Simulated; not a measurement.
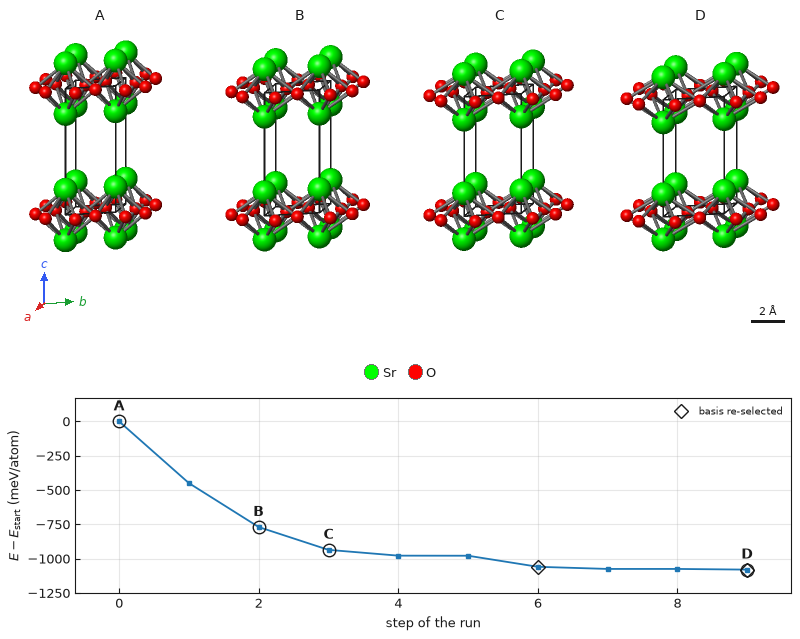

Frames of a relaxation of crystalline SrO (a generated structure, set up in P6/mmm) (coarse preliminary run), marked on the history of the run. Style: ball-and-stick. Shown: the cell of the calculation, slightly off an axis.

Method: DFT PBE, scalar-relativistic, plane waves, PAW. Settings: plane-wave cutoff 420 eV; k-point mesh 6 × 6 × 2; occupations gaussian; smearing width 0.1 eV; no spin polarisation; cell and atoms relaxed; force threshold 0.04 eV/Å; at most 70 steps.

Q: What happens along the run?

A: After 7 accepted moves (9 points after the start) the energy has fallen by 1079 meV per atom. Largest force component: 0.41 eV/Å at the start, 0.034 eV/Å at the end. Pressure: 32.71 GPa at the start and −0.10 GPa at the end. The SCF was repeated twice at an unchanged geometry on a basis and grid sized afresh for the cell, which shifted the energy by 80.6 meV per atom at most. The largest moves relative to the cell, 0.053 Å, are those of Sr atoms. O stays in place. Cell: a = b 3.237 → 3.941 Å (+21.8 %), c 7.838 → 7.258 Å (−7.4 %). Volume +37.3 %. Near-neighbour distances that change, for instance: Sr–Sr 3.237 → 3.941 Å, Sr–Sr 3.147 → 2.809 Å, O–Sr 2.443 → 2.674 Å. Bond angles that change, for instance: O–Sr–O 99.8° → 116.6°, Sr–O–Sr 80.2° → 63.4°, O–Sr–O 83.0° → 94.9°. The space group stays P6/mmm (No. 191). Cost: 17 s on 1 thread of Arm Neoverse V1 (shared host), peak memory 0.33 GiB. Energy changes below include the shifts from bases selected anew. From step 0 to 2: Sr atoms move most (0.05 Å), volume +17.3 %, energy −769 meV per atom. From step 2 to 3: Sr atoms move most (0.02 Å), volume +5.7 %, energy −166 meV per atom. From step 3 to 9: volume +10.7 %, energy −144 meV per atom.

Limits of the set-up: the k-point mesh may be coarse for a cell with partly filled bands.
